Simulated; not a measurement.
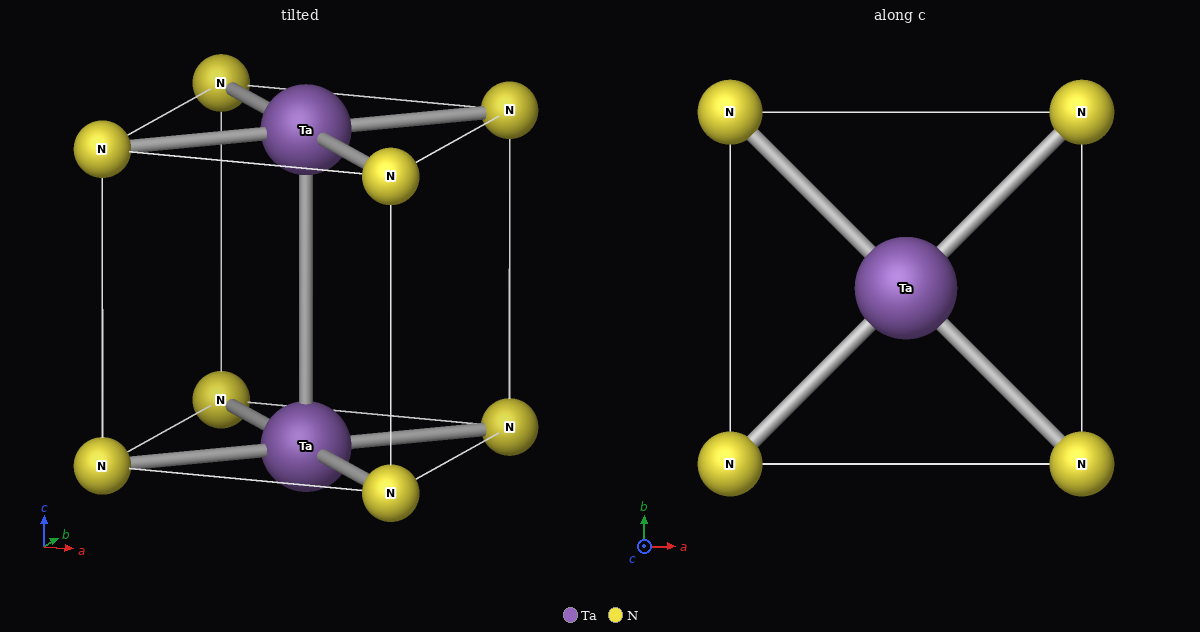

Ball-and-stick representation of a periodic structure, projected slightly off an axis and along the c axis. Thin lines show the conventional unit cell, with boundary atoms drawn in all their periodic places. Cell: a = 2.96 Å, b = 2.96 Å, c = 3.09 Å, α = 90.00°, β = 90.00°, γ = 90.00°.

Its origin is a random cell made by a generator, so it need not be a real form of the compound. Earlier steps of the study, as a rule a relaxation of our own, may have changed the cell and positions, so they can lie some per cent off the listed ones. An electronic-structure calculation with the program was run on it.

Question: What can be read from this drawing?

Answer: It has the composition TaN. The symmetry is that of P4/mmm (No. 123), on a primitive tetragonal lattice. It has 2 atoms to the cell (1 Ta, 1 N). The coordination, counted out to bonding distance, is Ta 10 and N 4.

The calculation: DFT PBE, scalar-relativistic, plane waves, PAW, with an energy cutoff of 420 eV, Brillouin-zone sampling on an 18×18×18 mesh, Gaussian smearing of 0.1 eV, no spin polarisation.

Question: What is the band gap, if any?

Answer: No gap: in this calculation bands cross the Fermi level.

Question: What net charge does each kind of atom have (Bader)?

Answer: Ta +1.63 e; N -1.63 e.

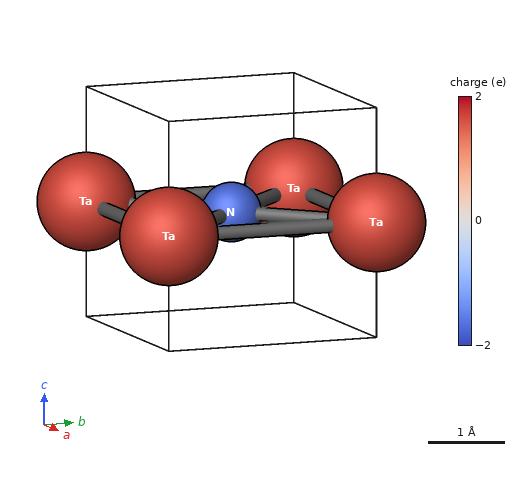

The atoms coloured by those charges. The run's cell of 2 atoms is drawn, so axes and origin can differ from the first picture.

Question: Are forces and stress small enough to call this relaxed?

Answer: Yes. All forces vanish to within 0.01 eV/Å. The pressure is 0.0 GPa, close to zero.

A run of the PBE single point behind this (2 atoms in its input) needed 49 s (wall time) on one thread of Arm Neoverse V1, with a peak memory of 0.5 GiB. Launch command: `dft run input.yaml --threads 1 --pin off --max-ram 2560MiB --backend cpu --events-out ev --progress --plain --runs-dir out`. The host was shared, and the program was a development build.
